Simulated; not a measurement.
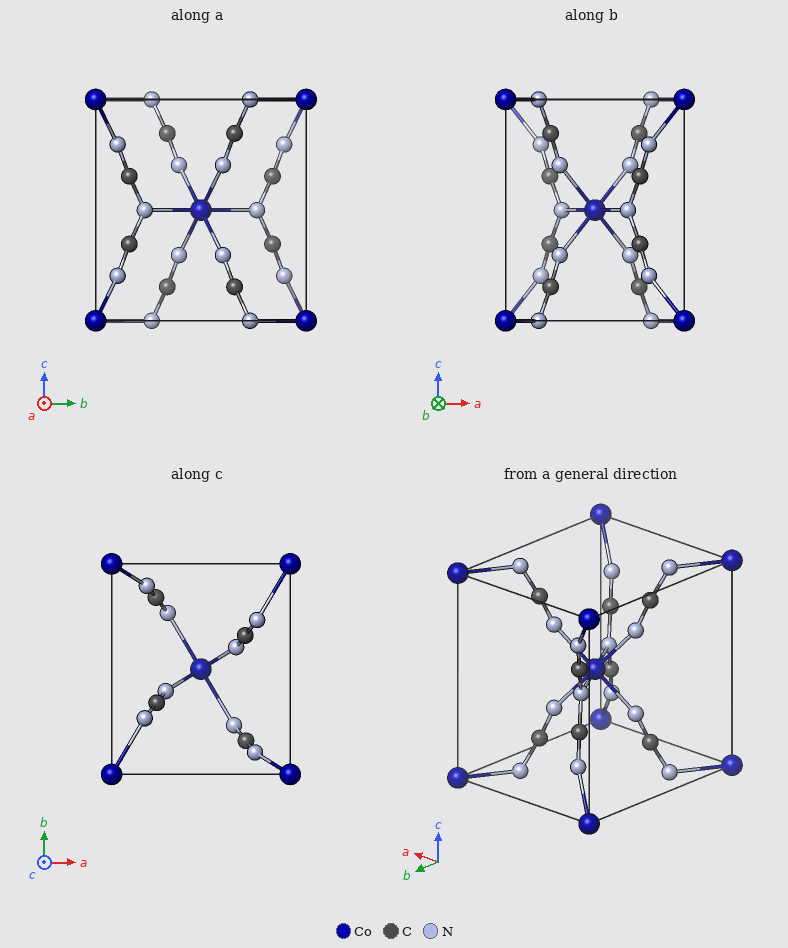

Ball-and-stick drawing of the structure, looking along the a axis, along the b axis, along the c axis and from a general direction. The parallelepiped is the conventional unit cell.

Cell constants: a = 5.975 Å, b = 7.043 Å, c = 7.404 Å, α = 90.00°, β = 90.00°, γ = 90.00°.

Sticks mark C–N up to 1.71 Å, Co–N up to 2.56 Å (cut-off distances).

What ratio of elements does the structure have?

CoC₄N₆. The cell holds 2 Co, 8 C, 12 N, counting shared atoms by their share.

What does the coordination shell of Co look like?

Each Co has six N in a distorted octahedral arrangement at about 2.0 to 2.2 Å.

What lies around C?

Two N in a nearly linear arrangement at about 1.2 to 1.3 Å.

Describe the bonded network.

The bonds build a three-dimensional framework.

It derives from a measured structure from the Crystallography Open Database. Earlier steps of the study may have refined or changed the cell and positions. It was the input of a calculation with the program.

At this level of theory the cell isn't at rest (force components up to 0.9 eV/Å), so its distances can differ from those at equilibrium, the more so the softer the solid.

The run behind this (22 atoms in its input) took 6.6 min of wall time on 2 threads of Arm Neoverse V2, with a peak memory of 2.3 GiB. Command: `dft run input.yaml --threads 2 --pin off --max-ram 5120MiB --backend cpu --events-out ev --progress --plain --runs-dir out`. The host was shared, and the program was a development build.
